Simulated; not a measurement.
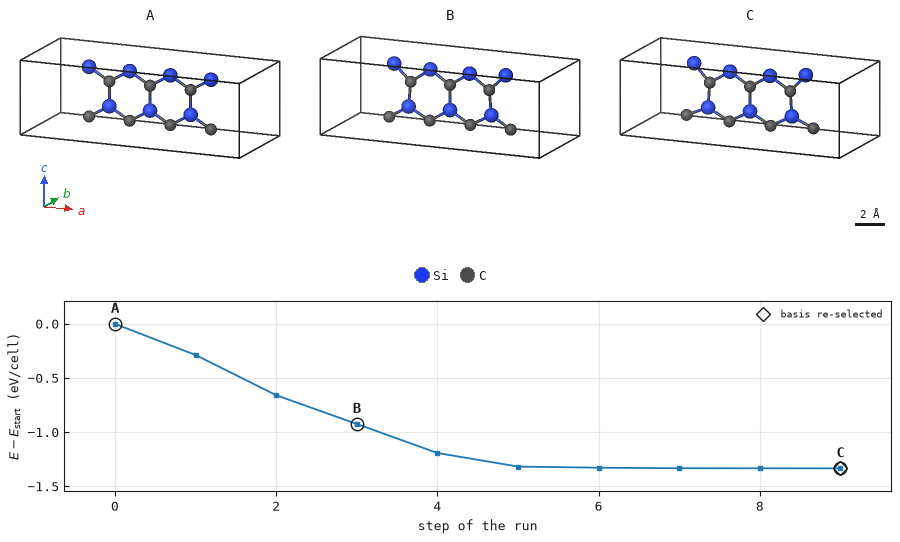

Frames of a relaxation of a wire of composition SiC, marked on the history of the run. The picture is a ball-and-stick view of the cell of the calculation, with the vacuum cut short, seen slightly off an axis.

Case: armchair ribbon, 7 formula units a period.

The calculation used DFT PBE, scalar-relativistic, plane waves, PAW.

Input file:
```yaml
crystal:
  lattice:
    - [18.3, 0.0, 0.0]
    - [0.0, 9.3, 0.0]
    - [0.0, 0.0, 5.3634668662]
  atoms:
    - { symbol: Si, position: [0.6692130622, 0.5, 0.3333333333] }
    - { symbol: Si, position: [0.7538195934, 0.5, 0.8333333333] }
    - { symbol: Si, position: [0.5, 0.5, 0.3333333333] }
    - { symbol: Si, position: [0.5846065311, 0.5, 0.8333333333] }
    - { symbol: Si, position: [0.3307869378, 0.5, 0.3333333333] }
    - { symbol: Si, position: [0.4153934689, 0.5, 0.8333333333] }
    - { symbol: Si, position: [0.2461804066, 0.5, 0.8333333333] }
    - { symbol: C, position: [0.7538195934, 0.5, 0.1666666667] }
    - { symbol: C, position: [0.5846065311, 0.5, 0.1666666667] }
    - { symbol: C, position: [0.6692130622, 0.5, 0.6666666667] }
    - { symbol: C, position: [0.4153934689, 0.5, 0.1666666667] }
    - { symbol: C, position: [0.5, 0.5, 0.6666666667] }
    - { symbol: C, position: [0.2461804066, 0.5, 0.1666666667] }
    - { symbol: C, position: [0.3307869378, 0.5, 0.6666666667] }
basis:
  ecutwfc: 420
kpoints:
  mp_grid: { grid: [1, 1, 6] }
hamiltonian:
  xc: pbe
scf:
  occupations: { method: gaussian, width: 0.05 }
output:
  forces: true
  stress: true
  eigenvalues: true
  populations: true
  write_density: true
  write_potential: true
  elf: true
  volumetric_format: npy
relax:
  adjacent_minimum: "off"
  f_tol: 0.02
  max_steps: 45
  cell: { fix: [a, b, alpha, beta, gamma], stress_tol: 0.03 }
```

Run as
```bash
dft run input.yaml --threads 4 --pin off --max-ram 11264MiB --backend cpu --events-out ev --progress --plain --runs-dir out
```

> What happens along the run?

The largest moves relative to the layer's centre, 0.48 Å, are those of Si2 and Si7. By element the largest moves are Si 0.48 Å, C 0.21 Å. Along the periodic axis the drawn cell goes c 5.363 → 5.377 Å (+0.2 %). Among the contacts that change: Si1–Si2 3.097 → 2.535 Å, Si2–Si4 3.097 → 2.760 Å, Si2–C8 1.788 → 1.700 Å, Si2–C10 1.788 → 1.748 Å. Bond angles that change, for instance: C13–Si7–C14 120.0° → 156.5°, Si1–C8–Si2 120.0° → 93.5°, Si6–C14–Si7 120.0° → 101.6°. The energy falls by 1.333 eV per cell of the calculation in 8 accepted moves (9 points after the start). The largest force component goes from 2.3 to 0.0069 eV/Å. At 1 point the geometry stayed and the basis and grid were re-selected for the new cell (energy shift of 0.7 meV per cell of the calculation at most each time). Cost: 86 s on 4 threads of Intel(R) Xeon(R) Platinum 8259CL CPU @ 2.50GHz (Skylake/Cascade Lake), on a shared host, peak memory 1.1 GiB. Energy changes below include the shifts from bases selected anew. From step 0 to 3: Si atoms move most (0.43 Å), energy −0.924 eV per cell of the calculation. From step 3 to 9: C atoms move most (0.24 Å), energy −0.409 eV per cell of the calculation.
